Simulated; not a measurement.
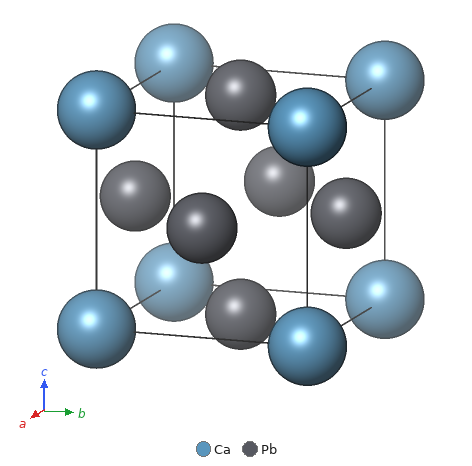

Structure drawing (spheres-only), viewed slightly off an axis. The edges of the conventional unit cell are marked.

CaPb$_{3}$, Cu₃Au (L1₂) type, space group Pm-3m (No. 221), a = 4.965 Å, b = 4.965 Å, c = 4.965 Å, α = 90.00°, β = 90.00°, γ = 90.00°. The structure was taken from a structure type known for this compound. Earlier steps of the study may have refined or changed the cell and positions. A calculation with the program used it as input.

This one geometry was computed with an electronic-structure code (DFT, plane waves, PAW) at five levels of theory: PBEsol, PBE with spin-orbit coupling, LDA, PBE and r2SCAN.

Q: Which level gives the highest pressure at this volume, and what does that say about its equilibrium volume?

A: Highest: PBE with spin-orbit coupling (0.1 GPa) and PBE (0.0 GPa), which points to the largest equilibrium volume. Lowest, with the smallest volume: LDA (-3.9 GPa). Levels within 0.5 GPa of each other can't be told apart.

Q: How does the band gap change with the level of theory?

A: All levels give a metal.

Q: Collect the results in a table.

A:
| level | cutoff (eV) | k-mesh of the run's cell | gap (eV) | pressure (GPa) |
| --- | --- | --- | --- | --- |
| PBEsol | 420 | 8×8×8 | metal | -2.3 |
| PBE with spin-orbit coupling | 420 | 8×8×8 | metal | 0.1 |
| LDA | 420 | 8×8×8 | metal | -3.9 |
| PBE | 420 | 8×8×8 | metal | 0.0 |
| r2SCAN | 500 | 8×8×8 | metal | -1.1 |

Gaps are taken on the k-mesh, the band path or extra points of each run.

Wall-clock times with 4 atoms in the input: LDA single point, 5 s; PBEsol single point, 5 s; r2SCAN single point, 14 s; PBE single point, 29 s; PBE single point with spin-orbit coupling, 49 s. They ran on 2 threads of Arm Neoverse V1. Launch command: `dft run input.yaml --threads 2 --pin off --max-ram 2662MiB --backend cpu --events-out ev --progress --plain --runs-dir out`. This isn't a like-for-like benchmark. The hosts were shared, and the program was a development build.
